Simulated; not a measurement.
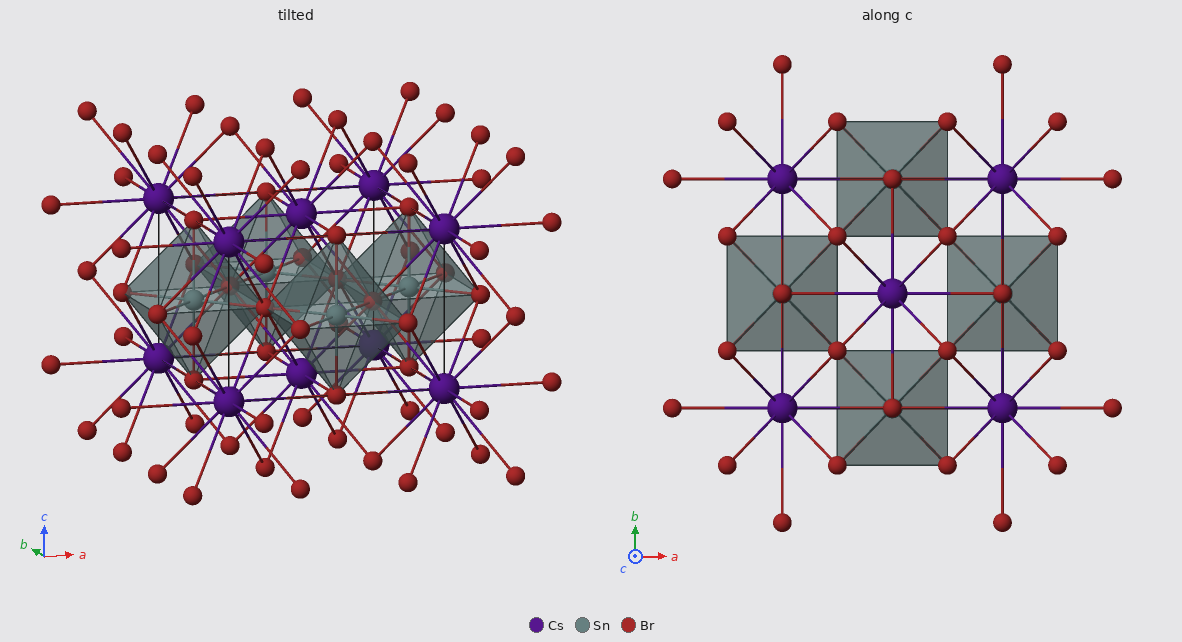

A polyhedral rendering, viewed slightly off an axis and along the c axis. One conventional unit cell is framed, with atoms on its boundary repeated. Some atoms of the next cells are drawn as well.

CsSnBr₃, space group Cmmm (No. 65), a = 8.095 Å, b = 8.426 Å, c = 5.841 Å, α = 90.00°, β = 90.00°, γ = 90.00°. The structure comes from a structure type filled with these elements by a generator (whether the compound takes this form wasn't checked). The cell was then strained or its atoms displaced on purpose. It went into a calculation with the program.

This one geometry was computed with an electronic-structure code (DFT, plane waves, PAW) at three levels of theory: HSE06, r2SCAN and PBE. It was relaxed with r2SCAN and then strained.

How does the band gap change with the level of theory?

Answer. PBE: a gap of 0.45 eV, direct; r2SCAN: a gap of 0.62 eV, direct; HSE06: a gap of 0.88 eV, direct.

Collect the results in a table.

Answer.
| level | cutoff (eV) | k-mesh of the run's cell | gap (eV) | pressure (GPa) |
| --- | --- | --- | --- | --- |
| HSE06 | 420 | 4×4×4 | 0.88 | 0.3 |
| r2SCAN | 500 | 4×4×4 | 0.62 | 0.0 |
| PBE | 420 | 4×4×4 | 0.45 | 0.7 |

Gaps are taken on the k-mesh or band path of each run.

Wall-clock times with 5 atoms in the input: PBE single point, 8.3 s; r2SCAN single point, 20 s; HSE06 single point, 9.6 min. They ran on 2 threads (processor not recorded). The times give a sense of scale, and aren't a controlled comparison. The program was a development build.
